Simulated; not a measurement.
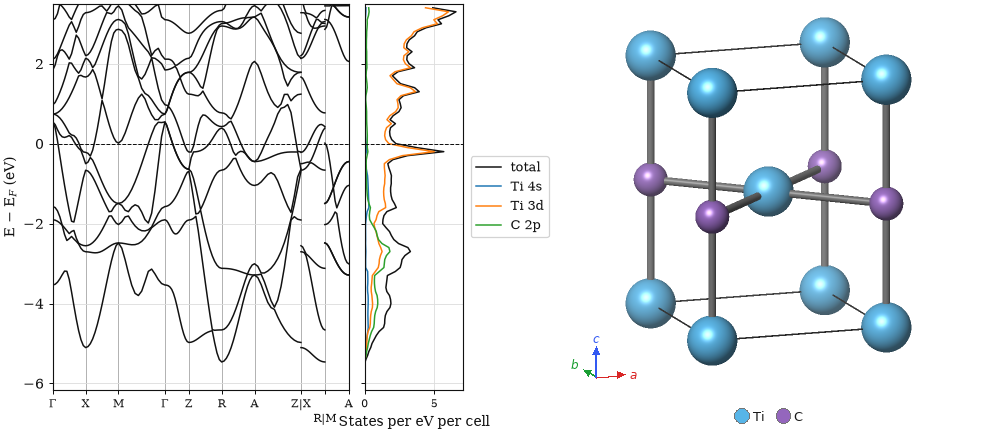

Band structure and density of states of Ti₂C, space group P4/mmm, 3 atoms in the cell, beside the structure. Computed with an electronic-structure code: DFT PBE, scalar-relativistic, plane waves, PAW, no spin polarisation, 16×16×12 k mesh, 420 eV cutoff, Gaussian smearing of 0.1 eV. Energies are counted from the Fermi level. The partial curves are projected on Löwdin-orthogonalised atomic shells.

A metal: 3 bands cross the Fermi level along this path. At A the nearest levels lie 0.45 eV below and 2.06 eV above the Fermi level. The density of states at the Fermi level isn't well fixed here: it changes fast, and within 0.3 eV it runs from 1.8 to 5.7 per eV and cell.

The structure is an invented one, so it need not be a known or stable phase.

Cost: the PBE single point behind this (3 atoms in its input) needed 41 s on one thread of Arm Neoverse V2, with a peak memory of 0.53 GiB. The host was shared, so the time is rough. The program was a development build.
